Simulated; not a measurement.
**Single-point calculation of Al₃N**

System: Al₃N (Pm-3m, 4 atoms in the cell).
Method: DFT PBE, scalar-relativistic, plane waves, PAW, spin-polarised.

The structure was made by swapping elements on the sites of another compound; it need not be a known phase. It belongs to a series of runs on one base structure; here: anti-ReO3 type (Pm-3m, No. 221).

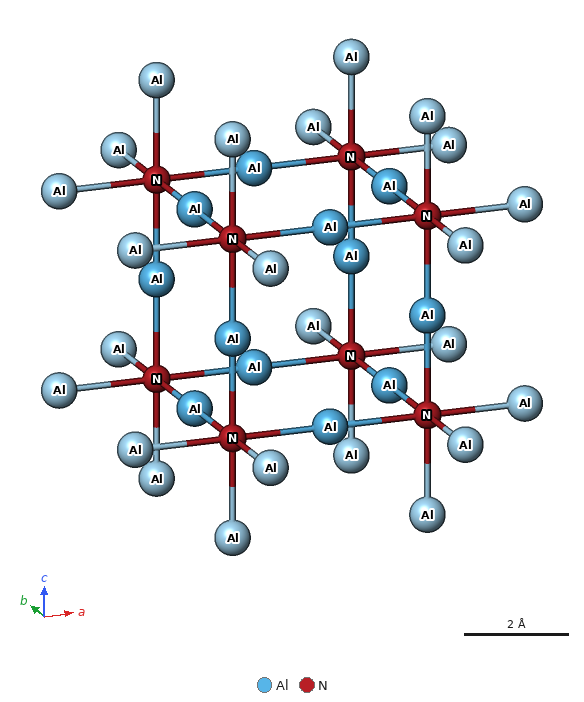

The structure (ball-and-stick view of the cell of the calculation, seen at an oblique angle; neighbours outside the cell are drawn fainter).

Input file:
```yaml
crystal:
  lattice:
    - [4.0388477949, 0.0, 0.0]
    - [0.0, 4.0388477949, 0.0]
    - [0.0, 0.0, 4.0388477949]
  atoms:
    - { symbol: Al, position: [0.5, 0.0, 0.0] }
    - { symbol: Al, position: [0.0, 0.5, 0.0] }
    - { symbol: Al, position: [0.0, 0.0, 0.5] }
    - { symbol: "N", position: [0.0, 0.0, 0.0], spin: 1.0 }
basis:
  ecutwfc: 420
kpoints:
  mp_grid: { grid: [4, 4, 4] }
hamiltonian:
  xc: pbe
scf:
  occupations: { method: gaussian, width: 0.1 }
  lower_state_search: "off"
output:
  forces: true
  stress: true
  eigenvalues: true
  populations: true
magnetization:
  spin_polarized: true
```

Launch command:
```bash
dft run input.yaml --threads 1 --pin off --max-ram 2560MiB --backend cpu --events-out ev --progress --plain --runs-dir out
```

The program's output:
```
Engine: dft, x86_64-unknown-linux-gnu
Pseudopotentials: kind: paw
Pseudopotential: Al, paw, valence charge 3, recommended cutoff 420 eV (normal), Al.paw
Pseudopotential: N, paw, valence charge 5, recommended cutoff 420 eV (normal), N.paw
Functional definition: PBE
  parameter kappa = 0.804
  parameter beta = 0.06672455060314922
  exchange = pbe_x(kappa = kappa, mu = beta*pi^2/3)
  correlation = pbe_c(beta = beta)
Crystal: 4 atoms, lattice volume = 65.883 Å³
Basis set: ecut = 420 eV, 1309 PW (Γ), exchange–correlation on 54×54×54 points (8 copies of the dense FFT grid, shifted against one another)
Bands: 12, of which v1, the nominal top of the filled ones, is band 7 counted from 1 (6 counted from 0)
Symmetry: 48 space group operations
Space group: Pm-3m (ITA 221), of the structure as read, at distance tolerance 4.0e-5 Å
Magnetic group: BNS 221.92 (UNI 1594), of the structure as read, at distance tolerance 4.0e-5 Å
k-points: 10 of 64
Non-local potential: Al, projectors of the file, l = 0: 2, l = 1: 2, l = 2: 1
Non-local potential: N, projectors of the file, l = 0: 2, l = 1: 2, l = 2: 1
PAW form: soft (Blöchl's): semilocal exchange-correlation on the pseudo side does not see the compensation charge
PAW one-centre angular grid: Al, 110 points (default); XC on 64 Gauss nodes
PAW one-centre angular grid: N, 110 points (default); XC on 64 Gauss nodes
Initial density: superposition of atomic densities (chi_scale 0.1, normalization cell, long waves kept (reshape's long-wave potential 0.02 eV rms))
Starting moments: Σ|m| = 1 μB on 1 of 4 sites
Initial wavefunctions: pseudopotential atomic-orbital guess
Functional: x = pbe(κ = 0.804, μ = 0.2195149727645171), c = pbe(β = 0.06672455060314922)
SCF iter   1: F=—  HF=-1995.700438 eV  |F-HF|=—  |Δ(HF+E_count)|=         —  Δρ=5.77e-2 (↑1.80e-2 ↓5.77e-2)  dr2=4.30e0  dr2_m=3.51e-1  M=0.135 μB ∫|m|=0.216 μB  β_m=0.30  ethr=3.10e-3  ⟨swp⟩=7.2  Hψ=1675  notcnv=0
preconditioner: auto → none  [metal: Δε(μ)=0.051 eV  Ē_g=8.266 eV  σ=0.100 eV  W_gap=0.28  n_scr=6 (ndim 8)  ℏωp=15.8 eV  f_vac=0.000  D(μ)=1.61/eV (n_scr^D=6)  sad-step TF]
SCF iter   2: F=—  HF=-1995.021189 eV  |F-HF|=—  |Δ(HF+E_count)|=   6.79e-1  Δρ=3.11e-2 (↑1.42e-2 ↓3.11e-2)  dr2=9.14e-1  dr2_m=2.05e-1  M=0.044 μB ∫|m|=0.179 μB  β_m=0.30  ethr=3.10e-3  ⟨swp⟩=2.2  Hψ=626  notcnv=0  defer=15
SCF iter   3: F=—  HF=-1994.873418 eV  |F-HF|=—  |Δ(HF+E_count)|=   1.48e-1  Δρ=1.68e-2 (↑1.68e-2 ↓1.41e-2)  dr2=1.24e-1  dr2_m=1.09e-1  M=0.084 μB ∫|m|=0.147 μB  β_m=0.30  ethr=3.10e-3  ⟨swp⟩=2.2  Hψ=456  notcnv=0  defer=15
SCF iter   4: F=—  HF=-1994.860220 eV  |F-HF|=—  |Δ(HF+E_count)|=   1.32e-2  Δρ=1.03e-2 (↑1.02e-2 ↓1.03e-2)  dr2=2.16e-3  dr2_m=6.32e-2  M=0.063 μB ∫|m|=0.117 μB  β_m=0.30  ethr=8.87e-4  ⟨swp⟩=2.1  Hψ=435  notcnv=0  defer=16
SCF iter   5: F=—  HF=-1994.876734 eV  |F-HF|=—  |Δ(HF+E_count)|=   1.65e-2  Δρ=7.96e-3 (↑7.96e-3 ↓7.82e-3)  dr2=3.42e-4  dr2_m=3.75e-2  M=0.050 μB ∫|m|=0.096 μB  β_m=0.30  ethr=1.55e-5  ⟨swp⟩=2.1  Hψ=345  notcnv=0  defer=16
SCF iter   6: F=—  HF=-1994.886629 eV  |F-HF|=—  |Δ(HF+E_count)|=   9.89e-3  Δρ=6.12e-3 (↑6.11e-3 ↓6.12e-3)  dr2=1.83e-5  dr2_m=2.26e-2  M=0.038 μB ∫|m|=0.077 μB  β_m=0.30  ethr=2.45e-6  ⟨swp⟩=2.0  Hψ=361  notcnv=0  defer=16
SCF iter   7: F=—  HF=-1994.892494 eV  |F-HF|=—  |Δ(HF+E_count)|=   5.86e-3  Δρ=4.79e-3 (↑4.72e-3 ↓4.79e-3)  dr2=8.22e-6  dr2_m=1.37e-2  M=0.030 μB ∫|m|=0.063 μB  β_m=0.30  ethr=1.31e-7  ⟨swp⟩=3.1  Hψ=463  notcnv=0  defer=16
Mixer restart at iter 7: flushing history
spin-set hold released at iteration 7 (site moments contracting): the magnetisation degrees of freedom join the quasi-Newton model from the next iteration; the mixer history was flushed
SCF iter   8: F=—  HF=-1994.895985 eV  |F-HF|=—  |Δ(HF+E_count)|=   3.49e-3  Δρ=3.73e-3 (↑3.68e-3 ↓3.73e-3)  dr2=4.60e-6  dr2_m=8.30e-3  M=0.024 μB ∫|m|=0.051 μB  β_m=0.61  ethr=5.87e-8  ⟨swp⟩=3.2  Hψ=479  notcnv=0  defer=16
SCF iter   9: F=—  HF=-1994.901334 eV  |F-HF|=—  |Δ(HF+E_count)|=   5.35e-3  Δρ=3.61e-4 (↑3.61e-4 ↓2.96e-4)  dr2=3.52e-6  dr2_m=6.50e-5  M=0.002 μB ∫|m|=0.008 μB  β_m=0.82  ethr=3.29e-8  ⟨swp⟩=4.0  Hψ=574  notcnv=0  defer=16
SCF iter  10: F=—  HF=-1994.901611 eV  |F-HF|=—  |Δ(HF+E_count)|=   2.76e-4  Δρ=1.29e-4 (↑6.54e-5 ↓1.29e-4)  dr2=2.23e-5  dr2_m=1.96e-6  M=0.000 μB ∫|m|=0.002 μB  β_m=0.76  ethr=2.51e-8  ⟨swp⟩=2.6  Hψ=448  notcnv=0  defer=16
SCF iter  11: F=—  HF=-1994.901612 eV  |F-HF|=—  |Δ(HF+E_count)|=   1.04e-6  Δρ=9.46e-5 (↑9.46e-5 ↓5.98e-5)  dr2=1.58e-5  dr2_m=8.12e-7  M=0.000 μB ∫|m|=0.001 μB  β_m=0.62  ethr=2.51e-8  ⟨swp⟩=2.7  Hψ=421  notcnv=0  defer=16
SCF iter  12: F=—  HF=-1994.901610 eV  |F-HF|=—  |Δ(HF+E_count)|=   1.41e-6  Δρ=3.67e-5 (↑3.67e-5 ↓2.21e-5)  dr2=2.20e-6  dr2_m=1.28e-7  M=0.000 μB ∫|m|=0.000 μB  β_m=0.73  ethr=2.51e-8  ⟨swp⟩=2.0  Hψ=325  notcnv=0  defer=16
iter 13 did not close the SCF: its close was put off for a magnetic moment that had not settled (scf_convergence_deferred on its scf_iter line)
SCF iter  13: F=-1994.901610 eV  HF=-1994.901610 eV  |F-HF|=5.81e-8  |Δ(HF+E_count)|=   1.54e-7  Δρ=7.38e-6 (↑7.38e-6 ↓4.31e-6)  dr2=8.28e-8  dr2_m=5.95e-9  M=0.000 μB ∫|m|=0.000 μB  β_m=0.87  ethr=7.14e-10  ⟨swp⟩=6.7  Hψ=1187  notcnv=0
iter 14 did not close the SCF: its close was put off for a magnetic moment that had not settled (scf_convergence_deferred on its scf_iter line)
SCF iter  14: F=-1994.901610 eV  HF=-1994.901610 eV  |F-HF|=3.22e-10  |Δ(HF+E_count)|=   5.59e-9  Δρ=7.41e-7 (↑7.41e-7 ↓4.35e-7)  dr2=7.35e-10  dr2_m=9.21e-11  M=0.000 μB ∫|m|=0.000 μB  β_m=0.93  ethr=5.92e-10  ⟨swp⟩=2.1  Hψ=758  notcnv=0
SCF iter  15: F=-1994.901610 eV  HF=-1994.901610 eV  |F-HF|=1.82e-12  |Δ(HF+E_count)|=  3.20e-10  Δρ=3.86e-8 (↑3.86e-8 ↓3.27e-8)  dr2=6.04e-13  dr2_m=5.59e-13  M=-0.000 μB ∫|m|=0.000 μB  ethr=5.25e-12  ⟨swp⟩=1.0  Hψ=664  notcnv=0
WARN: the starting moments were not kept: the SCF closed with an absolute magnetisation of 1.6e-6 μB, where they sum to 1 μB in size (1 site). That is at most 0.1 of that sum. Measured as dr2_m measures the in/out step, that magnetisation stands 1.3e-13 eV from none, at or under the dr2_threshold of 1.0e-7 eV: it is no larger than a step whose dr2_m would equal this threshold. The system may hold no moment; this SCF shows only that its start led to no more than that. To try another start: raise the starting moments (crystal.atoms[].spin, magnetization.per_species, magnetization.initial_magnetization, or on a non-collinear deck that types none of these the spinor_matrix: blocks that start its atoms; where the total moment is fixed, keep their sum and leave initial_magnetization as it is; typed ones take the place of any that the run laid by itself, positive ones on a crystal's lanthanoids without a Hubbard term where scf.initial_density.shell_occupations: [] is typed) or, if the notice of its spin-set hold's release reads "site moments contracting" or "site moments show no strong build", lengthen the hold (scf.mixing.spin_hold: { on: { confirm: 4 } }). Each may lead to a state that holds a moment. A second SCF, from the converged charge density, with the starting moments and any scf.initial_density.shell_occupations laid on it anew, would have followed, and was not run: the deck does not ask for one (magnetization.retry_lost_moments is false, the default). To let it run, set magnetization.retry_lost_moments: true and run the deck again, where that key's refused combinations let it; where memory then withholds it, that run's warning says so.
SCF 1 converged in 15 iterations: F = -1994.901610 eV  dr2 = 6.04e-13
  greatest PAW one-centre occupation: 0.814 electrons in one spin orbital (limit 2), on the N atom at site 3 (counted from 0), in its partial waves of l = 0
```

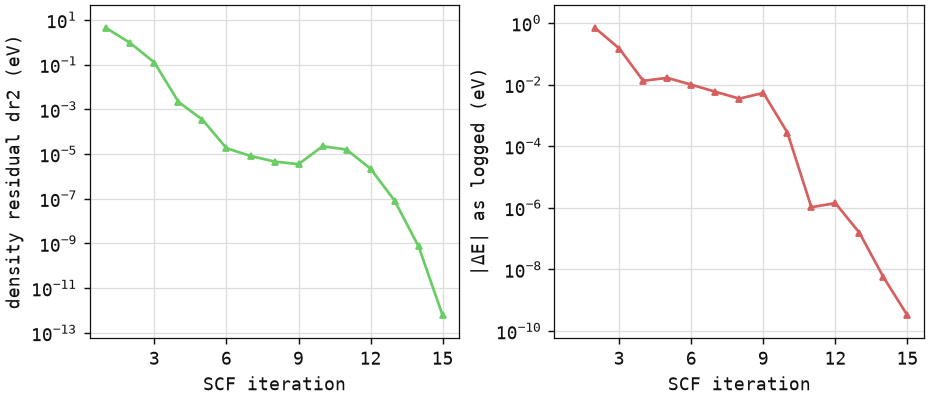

Convergence of the self-consistent field: density residual dr2 and size of the energy change against the SCF iteration. The residual comes down, with one marked jump up, by a factor of about 6, at step 10.

```
SCF converged after 15 iterations
Magnetization: -0.0000 μB (7.0000 up, 7.0000 down)
Absolute magnetization: 0.0000 μB (∫|ρ↑−ρ↓|, with the PAW one-centre terms)
Spin contamination: 0.0000 ħ² per cell (⟨S²⟩ above its minimum at these occupations)
Per-site moments (μB) at R_I (Å): [(-5.46910909704415e-8, 0.833012357698125), (-5.469109099162093e-8, 0.833012357698125), (-5.469109094690843e-8, 0.833012357698125), (1.5184047052302625e-7, 0.833012357698125)]
Free energy (F): -1994.901610 eV
Harris-Foulkes:  -1994.901610 eV  (|F-HF|=1.82e-12)
Internal energy: -1994.895304 eV  (E = F + TS)
E sigma→0 (E₀):  -1994.898457 eV
Entropy (-TS):   -0.006306 eV (-1.577 meV/atom)
Fermi energy:    6.449484 eV
--- Per-component energies (eV) ---
  E_band       = -0.082385
  E_kinetic    = 200.853337
  E_local      = -374.339200  (includes V_loc(G=0)·N_el)
  E_nonlocal   = 74.984223
  E_hartree    = 145.016645
  E_xc         = -178.303335
  E_vxc        = -162.119582  (∫ρ·V_xc dr)
  E_paw        = -1528.630625  (= ΣΔE_a)
  E_vpaw       = -29.494556  (= ΣTr[D̂ρ^β])
  E_aug_tail   = 0.000088  (compensation charges beyond the density's cutoff)
  E_ewald      = -334.476437
  E_smearing   = -0.006306  (= −TS)
  E_closure    = 0.000000  (closes the sum)
  Σ components = -1994.901610   (vs F -1994.901610, Δ=0.00e0)
--- Forces (eV/Å), atoms counted from 1 ---
  atom   1  Al    -0.00000000    -0.00000000    -0.00000000
  atom   2  Al     0.00000000    -0.00000000     0.00000000
  atom   3  Al     0.00000000    -0.00000000    -0.00000000
  atom   4  N     -0.00000000    -0.00000000     0.00000000
  max |Σ_I F_I| component: 4.85e-31 eV/Å
--- Stress (GPa, compression-positive) ---
       -2.223250      -0.000000       0.000000
        0.000000      -2.223250       0.000000
        0.000000       0.000000      -2.223250
  P = ⅓ Tr σ = -2.2233 GPa (-22.233 kbar)
--- Band table (eV; the first three rows and the last of 20) ---
  k-point 0 ↑: bands = ["-10.9664", "-0.3171", "-0.3171", "-0.3171", "0.4627", "5.6696", "5.6696", "9.4128", "9.4128", "9.4128", "12.4559", "12.4559"]
  k-point 1 ↑: bands = ["-10.8561", "-1.6839", "-0.2125", "-0.2125", "1.6420", "5.6872", "6.2026", "8.5593", "8.5593", "9.8596", "10.4506", "11.0986"]
  k-point 2 ↑: bands = ["-10.7384", "-2.4471", "-0.1002", "-0.1002", "2.4386", "5.0445", "7.4142", "7.7912", "7.7912", "8.3211", "11.0360", "11.0360"]
  k-point 9 ↓: bands = ["-10.3454", "-1.4367", "-1.4367", "-1.4367", "3.9480", "3.9480", "3.9480", "8.0801", "8.8152", "8.8152", "8.8152", "11.8450"]
--- Löwdin populations: 4 sites ---
  site symbol       q [e]    m [muB]
     0     Al      2.5864    -0.0000
     1     Al      2.5864    -0.0000
     2     Al      2.5864    -0.0000
     3      N      6.0519     0.0000
  spilling = 0.013498 (of n_electrons = 14.000000)
```

File populations.tsv:
```
# site	symbol	l	j	q_up	q_dn
# orbitals = lowdin
# n_electrons = 14.000000
# spilling = 0.013498
0	Al	0_3S	-	0.394585	0.394585
0	Al	1_3P	-	0.898601	0.898601
1	Al	0_3S	-	0.394585	0.394585
1	Al	1_3P	-	0.898601	0.898601
2	Al	0_3S	-	0.394585	0.394585
2	Al	1_3P	-	0.898601	0.898601
3	N	0_2S	-	0.794940	0.794940
3	N	1_2P	-	2.231013	2.231013
```

Summary:

| quantity | value |
| --- | --- |
| outcome | converged |
| space group (tolerance 0.01 Å) | Pm-3m (221) |
| electrons treated | 14 |
| free energy | −1994.9016 eV |
| Fermi energy | 6.449 eV |
| gap on the k-point mesh | none (metallic) |
| net moment of the cell | 0.00 μB |
| integrated absolute moment | 0.00 μB |
| pressure | −2.22 GPa |
| largest force (length of the vector) | under 0.001 eV/Å |
| hardware | 1 thread of Intel Xeon (Granite Rapids), 192 GiB of memory available, shared host |
| wall time | 1.2 s |
| peak memory | 0.3 GiB |

The program warns: starting moments were lost or changed.
